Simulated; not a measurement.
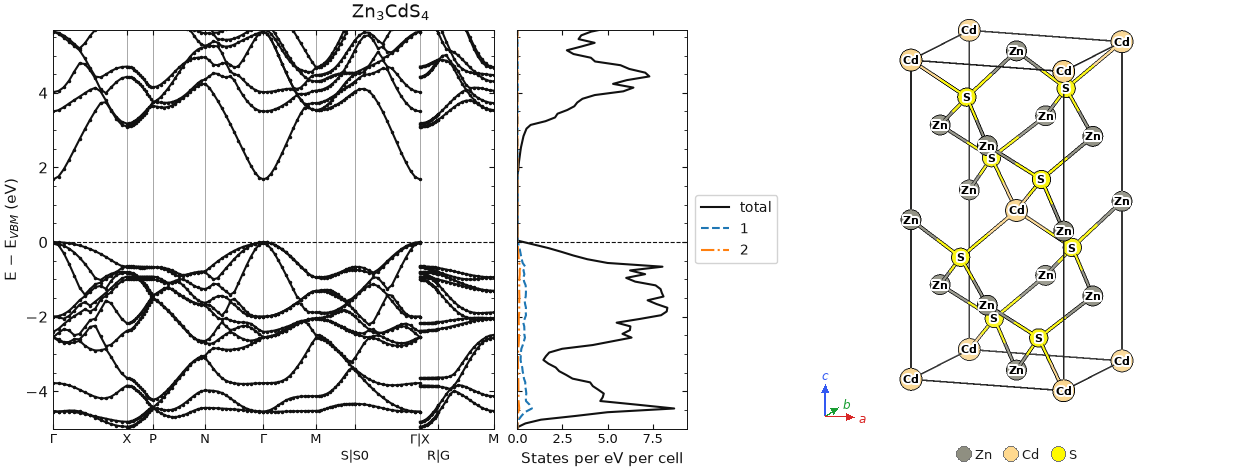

Band structure and density of states, beside the structure. Energies are counted from the top of the valence band. The partial curves are projected on Löwdin-orthogonalised atomic shells; they sum to less than the total at higher energies, where shells without a projector contribute.

The material is Zn$_{3}$CdS$_{4}$, space group I-42m (No. 121), 8 atoms in the cell.

Computed with an electronic-structure code: DFT PBE, scalar-relativistic, plane waves, PAW, no spin polarisation, 8×8×8 k mesh.

Q: The numbered curves are projections. Which is which? The candidates: Cd 4d, Zn 3d.

A: 1 is Zn 3d; 2 is Cd 4d.

Q: Read off the fundamental gap and say whether it is direct.

A: The material is gapped. The gap along this path is 1.68 eV and direct: both edges lie at Γ.

The structure is an invented one, so it need not be a known or stable phase.

The PBE single point behind this (8 atoms in its input) took 7.7 min of wall time on one thread of Intel Xeon at 2.7 GHz, with a peak memory of 1.2 GiB. The host was shared, so the time is rough. The program was a development build.
